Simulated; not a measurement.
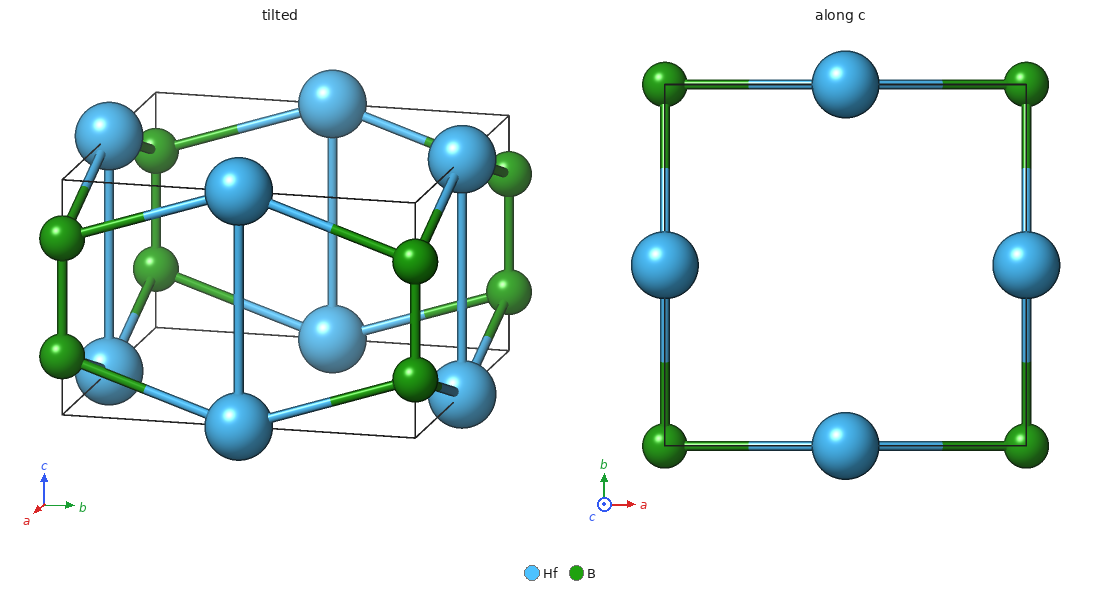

Shown here is a ball-and-stick view of the crystal, taken slightly off an axis and along the c axis. The conventional unit cell is outlined; an atom on or near a face, edge or corner is repeated at each equivalent position. Cell: a = 4.67 Å, b = 4.67 Å, c = 3.10 Å, α = 90.00°, β = 90.00°, γ = 90.00°.

The model was built from a random cell made by a generator, so it need not be a real form of the compound. Earlier steps of the study may have refined or changed the cell and positions. An electronic-structure calculation with the program was run on it.

Q: State composition, symmetry and coordination.

A: The stoichiometry is HfB. It belongs to space group P4/mmm (No. 123) and has a primitive tetragonal lattice. With Z = 2, the cell contains 2 Hf, 2 B. The coordination shell of Hf holds four B and two Hf (about 2.5 Å to B, 3.1 Å to Hf). About every B there are four Hf and two B (about 2.5 Å to Hf, 1.6 Å to B). Some metal-metal contacts may not be counted. The bonds build a three-dimensional framework.

Method used: unnamed code, DFT PBE, scalar-relativistic, plane waves, PAW. It ran with plane waves up to 420 eV, a 10×10×14 mesh of k-points, Gaussian smearing of 0.1 eV, no spin polarisation.

Q: Does it come out as a metal, or with a gap?

A: No gap: in this calculation bands cross the Fermi level.

Q: How are the electrons shared out in a Bader analysis?

A: Hf +0.87 e; B -0.87 e.

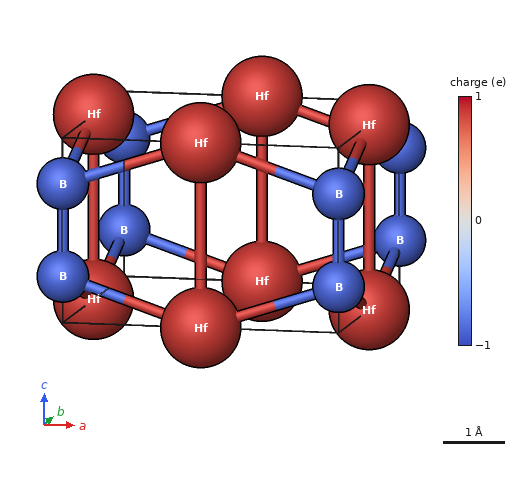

The atoms coloured by those charges. The run's cell of 4 atoms is drawn.

Q: Can this geometry be taken as optimised?

A: Yes. All forces vanish to within 0.01 eV/Å. The pressure is 0.0 GPa, close to zero.

The PBE single point behind this (4 atoms in its input) took 84 s of wall time on one thread of Intel Xeon Platinum 8488C (Sapphire Rapids), with a peak memory of 0.7 GiB. Launch command: `dft run input.yaml --threads 1 --pin off --max-ram 2560MiB --backend cpu --events-out ev --progress --plain --runs-dir out`. The host was shared, so the time is rough. The program was a development build.
